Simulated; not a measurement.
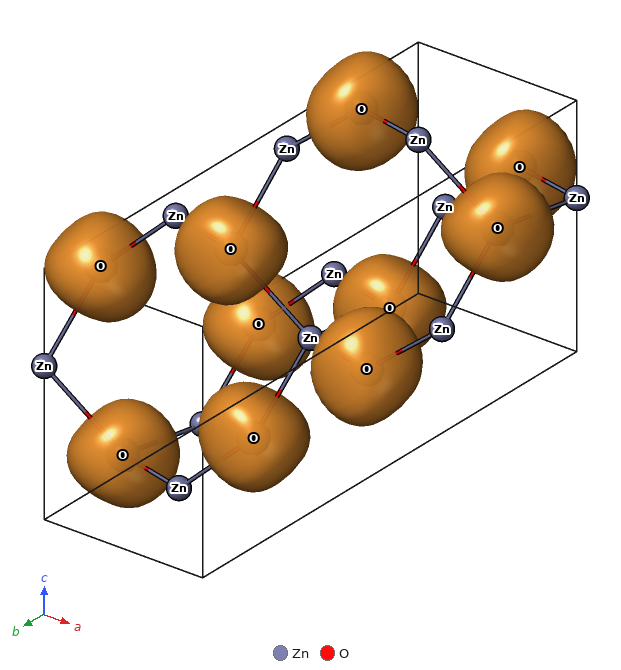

The picture shows: ZnO. Isosurface of the electron localisation function at 0.6 (orange), seen at an oblique angle. Core shells and regions of very low density are left out. Sticks mark near contacts.

Space group Pmmn; a structure generated by program, which may or may not match a known phase.

The calculation used DFT PBE, scalar-relativistic, plane waves, PAW.

Core electrons are frozen (PAW), and the valence fields are smoothed inside the atomic spheres.

Describe the localisation domains.

The ELF exceeds this value in six regions wrapped around O (the valence shell of each), counted in one cell of 12 atoms. Regions shared between cells count once.

Values along some short contacts:
Zn–O (1.97 Å): the ELF peaks at about 0.85 in the valence shell of O, 0.6 Å from its nucleus, and is about 0.25 at the midpoint: no localised pair shows between them. Zn–O (2.01 Å): the ELF peaks at about 0.85 in the valence shell of O, 0.6 Å from its nucleus, and is about 0.25 at the midpoint; no shared electron pair shows on this line.

Does the calculation give a band gap?

It is gapped, with a Kohn–Sham gap of 0.87 eV on the k-point mesh (the band edges may lie off the mesh, which would make the gap smaller).

Cost: the PBE cell relaxation behind this (12 atoms in its input) took 2.6 min (wall time) on one thread of Intel Xeon Platinum 8259CL (Skylake/Cascade Lake), with a peak memory of 0.74 GiB. Command: `dft run input.yaml --threads 1 --pin off --max-ram 2560MiB --backend cpu --events-out ev --progress --plain --runs-dir out`. The host was shared, so the time is rough. The program was a development build.
